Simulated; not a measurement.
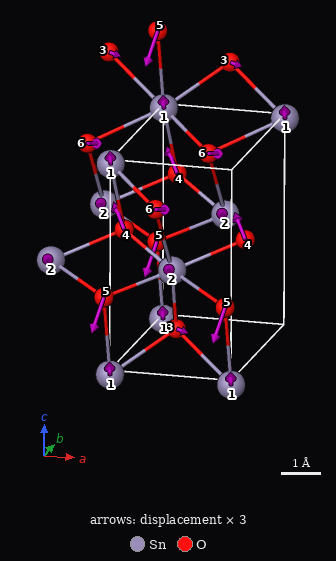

This is a relaxation of crystalline SnO$_{2}$ (a generated structure, set up in P1) (coarse preliminary run). The starting structure is drawn; purple arrows show the displacements (the part carried along by the change of the cell is left out), 3 times their true length.

Style: ball-and-stick. Shown: the cell of the calculation, slightly off an axis.

These are results of DFT PBE, scalar-relativistic, plane waves, PAW, not measurements. (plane-wave cutoff 420 eV; k-point mesh 4 × 4 × 4; occupations gaussian; smearing width 0.1 eV; no spin polarisation; cell and atoms relaxed; force threshold 0.025 eV/Å; at most 60 steps)

Describe the change and its energy.

O5 moves most relative to the cell: 0.36 Å along [−1 −2 −3]. By element the largest moves are O 0.36 Å, Sn 0.29 Å. The volume changes by −0.2 %, with a 3.243 → 3.230 Å (−0.4 %), b 5.425 → 5.474 Å (+0.9 %), c 5.633 → 5.591 Å (−0.7 %), β 90.5° → 90.0°. Among the contacts that change: Sn2–O6 2.485 → 2.120 Å, Sn2–O4 1.765 → 2.121 Å, Sn1–O3 2.359 → 2.121 Å, Sn2–O3 1.889 → 2.120 Å. Bond angles that change, for instance: O4–Sn2–O5 62.4° → 80.8°, O4–Sn2–O5 162.5° → 180.0°, O4–Sn2–O4 116.1° → 99.2°. Within 0.06 Å the space group is P1 at the start and C2/m at the end; at a tighter tolerance it can be lower. After 4 accepted moves (5 points after the start) the energy has fallen by 534 meV per atom. The largest force component goes from 9.5 to 0.0086 eV/Å. The pressure goes from 13.74 to 0.04 GPa. The SCF was repeated once at an unchanged geometry on a basis and grid sized afresh for the cell, which shifted the energy by less than 0.05 meV per atom at most.

Limits of the set-up: without a dispersion correction the spacing of layers or molecules that only dispersion holds together is unreliable.

Time and hardware: a run of the PBE cell relaxation behind this (6 atoms in its input) took 63 s of wall time on one thread of Arm Neoverse V2, with a peak memory of 0.37 GiB. Launch command: `dft run input.yaml --threads 1 --pin off --max-ram 2560MiB --backend cpu --events-out ev --progress --plain --runs-dir out`. The host was shared with other jobs. The program was a development build.
